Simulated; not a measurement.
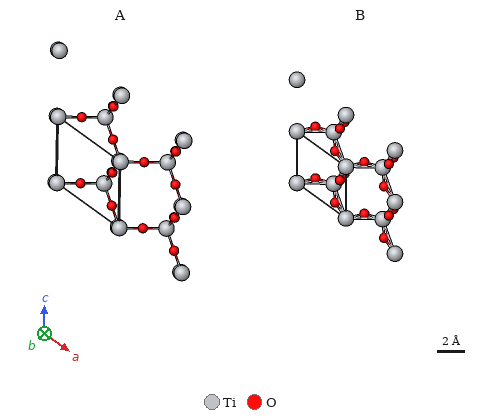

Two geometries of crystalline TiO$_{2}$ (built on the SiO2-122 type type), drawn at one scale. One is the start of a relaxation, the other its converged end. Style: ball-and-stick. Shown: the cell of the calculation, repeated 2 × 1 × 2 with one cell outlined, along the b axis.

Level of theory: DFT, PBEsol, plane waves, PAW. Settings: plane-wave cutoff 420 eV; k-point mesh 6 × 6 × 6; occupations fermi dirac; smearing width 0.03 eV; no spin polarisation; cell and atoms relaxed; force threshold 0.01 eV/Å; at most 120 steps.

Question: Which geometry has the lower energy?

Answer: Structure A is the relaxed one. After 25 accepted moves (33 points after the start) the energy has fallen by 23.163 eV per cell of the calculation. The largest force component goes from 13 to 0.00033 eV/Å. Pressure: 204.14 GPa at the start and 0.00 GPa at the end. The line search rejected the trial steps at points 21, 24, 26 of the run, counted from 0. At 5 points the geometry stayed and the basis and grid were re-selected for the new cell (energy shift of 0.446 eV per cell of the calculation at most each time). The largest moves relative to the cell, 0.57 Å, are those of O atoms. Ti stays in place. Cell: a = b = c 4.634 → 5.894 Å (+27.2 %), α 121.4° → 120.1°, β 121.4° → 120.1°, γ 87.6° → 89.9°. Volume +110.3 %. Some distances before and after: Ti–Ti 2.817 → 3.608 Å, O–Ti 1.476 → 1.804 Å. Among the angles between lasting bonds that change: Ti–O–Ti 145.4° → 179.8°. Within 0.06 Å the space group is I-42d at the start and Fd-3m at the end; at a tighter tolerance it can be lower. Cost: 5.4 min on 2 threads of AMD EPYC (Zen 3) (shared host), peak memory 0.45 GiB.
